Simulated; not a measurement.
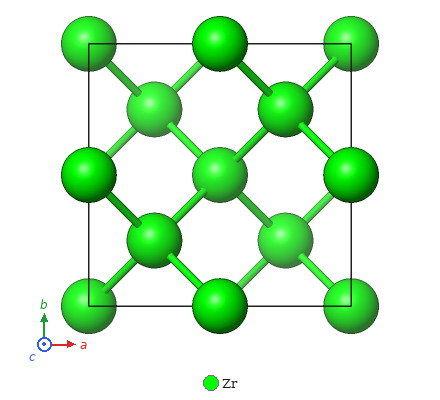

The structure, seen along [001]; the drawing may span several cells.

Given this structure, coordinates from a relaxation with the program, DFT, revPBE, plane waves (420 eV) with PAW, scalar-relativistic; the starting structure was generated, so it need not be a known form of this composition, written in its standard cell:

```
Zr
1.0
     6.34799    0.00000    0.00000
     0.00000    6.34799    0.00000
     0.00000    0.00000    6.34799
Zr
8
Direct
  0.75000 0.75000 0.75000
  0.00000 0.50000 0.00000
  0.75000 0.25000 0.25000
  0.00000 0.00000 0.50000
  0.25000 0.75000 0.25000
  0.50000 0.50000 0.50000
  0.25000 0.25000 0.75000
  0.50000 0.00000 0.00000
```

> Predict the [001] zone-axis pattern (80 kV, kinematic, B = 1 Å²).

The spots form a square net with both shortest vectors at d = 2.24 Å, 90.0° apart. They are 2 -2 0 and 2 2 0. The pattern has symmetry 4mm. The lattice centring (F) removes all reflections that break h + k = 2n, h + l = 2n; a glide plane extinguishes reflections such as 2 -4 0, 2 4 0, 4 -2 0; a screw axis and a glide plane both extinguish reflections such as 0 2 0, 2 0 0, 0 6 0.

Strongest reflections with d > 0.80 Å, one of each family (|F|² from tabulated Gaussian fits of the electron scattering factors, times a small damping for the curvature of the Ewald sphere):

```
  hkl  d (Å)  I (strongest = 100)
2 2 0  2.244                  100
4 0 0  1.587                   44
4 4 0  1.122                   15
6 2 0  1.004                   10
```

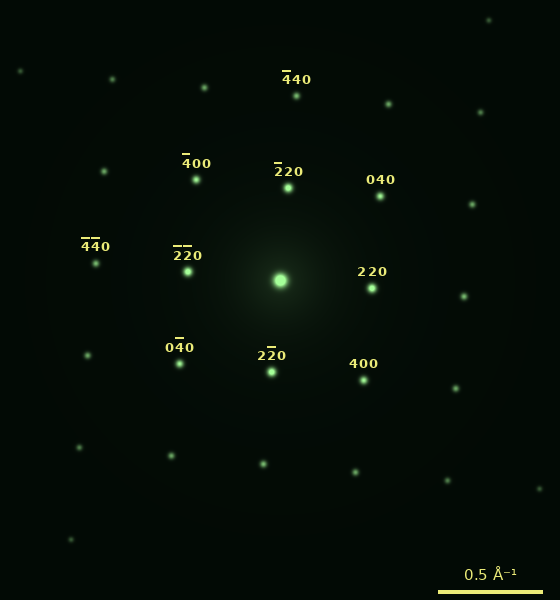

Calculated pattern, seen from the source side with [001] pointing towards the source.

Time and hardware: the revPBE relaxation behind this (2 atoms in its input) took 2.9 s on 2 threads of Intel Xeon Platinum 8488C (Sapphire Rapids). Launch command: `dft run input.yaml --threads 2 --pin off --max-ram 5120MiB --backend cpu --events-out ev --progress --plain --runs-dir out`. The host was shared with other jobs. The program was a development build.
